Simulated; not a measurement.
System: Li, space group R-3m (No. 166).

Structure:
```
Li
1.0
     1.53265    0.88488    7.45897
    -1.53265    0.88488    7.45897
     0.00000   -1.76975    7.45897
Li
3
Direct
  0.00000 0.00000 0.00000
  0.22219 0.22219 0.22219
  0.77781 0.77781 0.77781
```

One of the inputs:
```
crystal:
  lattice:
    - [1.5119349846, 0.8729160703, 7.3581588224]
    - [-1.5119349846, 0.8729160703, 7.3581588224]
    - [0.0, -1.7458321407, 7.3581588224]
  atoms:
    - { symbol: Li, position: [0.0, 1.0, 1.0] }
    - { symbol: Li, position: [0.2221855009, 0.2221855009, 0.2221855009] }
    - { symbol: Li, position: [0.7778144991, 0.7778144991, 0.7778144991] }
hamiltonian:
  xc: pbe
  pseudopotentials:
    kind: paw
    paw:
      Li: "pseudopotentials/Li.paw"
basis:
  ecutwfc: 420
  fft_grid_basis: typed
kpoints:
  mp_grid: { grid: [16, 16, 16], shift: [0, 0, 0] }
magnetization:
  spin_polarized: false
scf:
  occupations: { method: fermi_dirac, width: 0.1 }
output:
  stress: true
```

Calculation: plane-wave DFT, scalar-relativistic PAW made under PBE with cores redone for the functional, no dispersion; the given relaxed cell is scaled uniformly, energy at zero smearing counts from the unscaled cell, pressure at the given Fermi-Dirac smearing is positive in compression. Level: PBE, no spin polarisation.

wave cutoff 420 eV; smearing width 0.1 eV; k mesh 16×16×16.

V(given) is 20.23 Å³/atom.

Predict the energy change per atom and pressure against V/V(given). The V/V(given) takes the values 0.88, 0.92, 0.96, 1.00, 1.04, 1.08, 1.12.

A third-order Birch–Murnaghan fit gives V0 = 20.21 Å³/atom, B0 = 13.9 GPa and B′ = 3.3. The energy change per atom is 14.81 meV at V/V(given) 0.88 and 10.91 meV at 1.12; the lowest computed point is at V/V(given) 1.00 (0.00 meV), and no other minimum shows. The pressure falls from 2.19 GPa at V/V(given) 0.88 to −1.29 GPa at 1.12, and changes sign near 1.00.

```csv
V/V(given),energy change per atom (meV),pressure (GPa)
0.88,14.81,2.19
0.92,6.11,1.33
0.96,1.39,0.61
1.00,0.00,0.00
1.04,1.41,-0.50
1.08,5.16,-0.93
1.12,10.91,-1.29
```

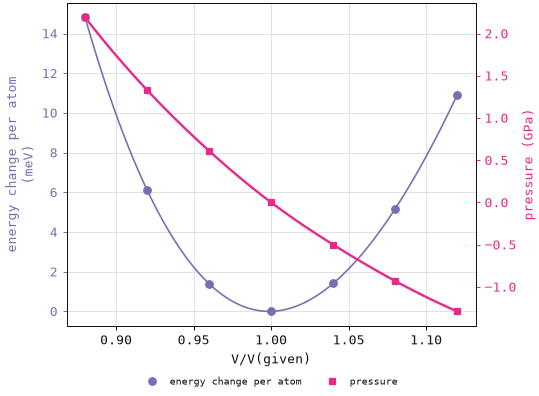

Run times: 7 timed runs behind this (PBE equation of state; inputs of 3 atoms) needed 26 to 36 s of wall time each (median 32 s), on one thread (processor not recorded). The program was a development build.
